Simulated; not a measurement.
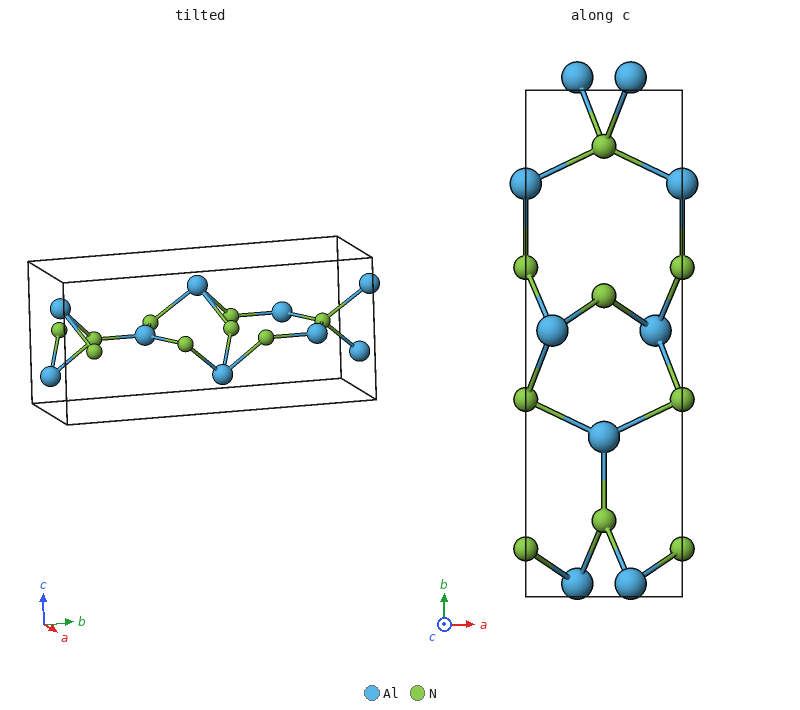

We look at a ball-and-stick model of the crystal slightly off an axis and along the c axis. The parallelepiped is the conventional unit cell. Cell: a = 3.42 Å, b = 11.03 Å, c = 4.81 Å, α = 90.00°, β = 94.82°, γ = 90.00°.

It goes back to a structure type filled with these elements by a generator (whether the compound takes this form wasn't checked). Earlier steps of the study may have refined or changed the cell and positions. The program was used for an electronic-structure calculation on it.

Caption:

Answer. The structure is one of AlN. Space group: C2 (No. 5). Lattice: base-centred monoclinic. The cell comprises 6 formula units: 6 Al, 6 N. Al is linked to three N at about 1.8 to 2.0 Å. N takes three kinds of site: 2b with three Al at about 1.8 to 1.9 Å; 2b with two Al in a bent arrangement at about 1.9 Å; 2b with four Al at about 1.9 to 2.0 Å. Some metal-metal contacts may not be counted. The contacts within bonding distance build AlN layers parallel to (001).

Results below were computed with an electronic-structure code, DFT PBE, scalar-relativistic, plane waves, PAW; the settings were a kinetic-energy cutoff of 420 eV, k-points about 0.16 Å⁻¹ apart, Gaussian smearing of 0.1 eV, no spin polarisation.

Classify it as metallic or gapped, with the value.

Answer. No gap: in this calculation bands cross the Fermi level.

What does a Bader analysis give?

Answer. Al +1.44 to +2.32 e; N -2.44 to -1.27 e.

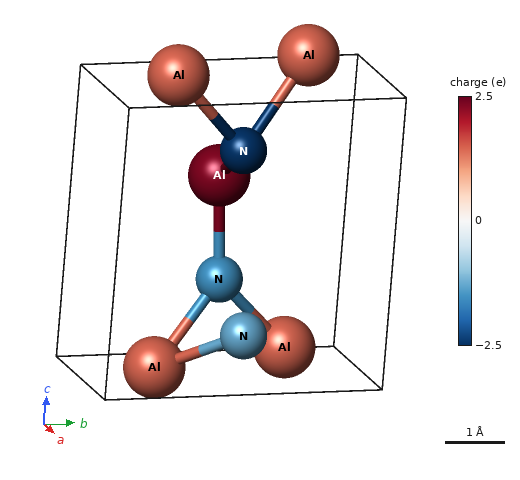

The atoms coloured by those charges. The run's cell of 6 atoms is drawn in a reduced setting, so axes and origin can differ from the first picture.

Is this the optimised geometry for these settings?

Answer. Yes. The largest force is 0.01 eV/Å. The pressure is 0.0 GPa, close to zero.

Timing: the PBE single point behind this (6 atoms in its input) took 5.1 min of wall time on one thread of Arm Neoverse V1, with a peak memory of 1.1 GiB. Command: `dft run input.yaml --threads 1 --pin off --max-ram 2560MiB --backend cpu --events-out ev --progress --plain --runs-dir out`. The host was shared with other jobs. The program was a development build.
